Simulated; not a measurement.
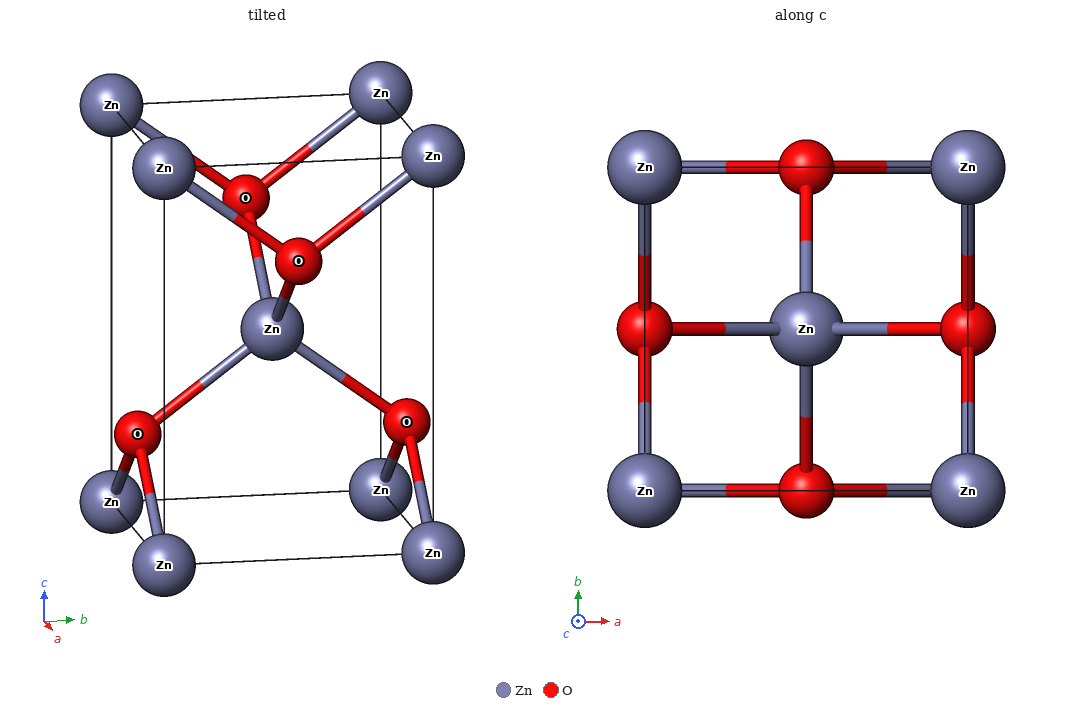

We look at a ball-and-stick model of the crystal slightly off an axis and along the c axis. The lines enclose the conventional unit cell; boundary atoms appear with their images.

ZnO, space group I-4m2 (No. 119), a = 3.058 Å, b = 3.058 Å, c = 4.553 Å, α = 90.00°, β = 90.00°, γ = 90.00°. The model was built from a structure type filled with these elements by a generator (whether the compound takes this form wasn't checked). The cell was then strained or its atoms displaced on purpose. It was run through an electronic-structure code as a DFT input.

This one geometry was computed with an electronic-structure code (DFT, plane waves, PAW) at three levels of theory: HSE06, r2SCAN and PBE. It was relaxed with r2SCAN and then strained.

Question: Which level gives the highest pressure at this volume, and what does that say about its equilibrium volume?

Answer: Highest: PBE (25.7 GPa), which points to the largest equilibrium volume. Lowest, with the smallest volume: r2SCAN (19.1 GPa). Levels within 0.5 GPa of each other can't be told apart.

Question: How does the band gap change with the level of theory?

Answer: PBE: a gap of 0.79 eV, direct; r2SCAN: a gap of 1.23 eV, direct; HSE06: a gap of 2.57 eV, direct.

Question: Collect the results in a table.

Answer:
| level | cutoff (eV) | k-mesh of the run's cell | gap (eV) | pressure (GPa) |
| --- | --- | --- | --- | --- |
| HSE06 | 420 | 6×6×6 | 2.57 | 20.9 |
| r2SCAN | 500 | 10×10×10 | 1.23 | 19.1 |
| PBE | 420 | 10×10×10 | 0.79 | 25.7 |

Gaps are taken on the k-mesh, the band path or extra points of each run.

Wall times with 2 atoms in the input: PBE single point, 1.1 s; r2SCAN single point, 2.5 s; HSE06 single point, 15 s. They ran on 4 threads (processor not recorded). Each time covers all that its run computed. The program was a development build.
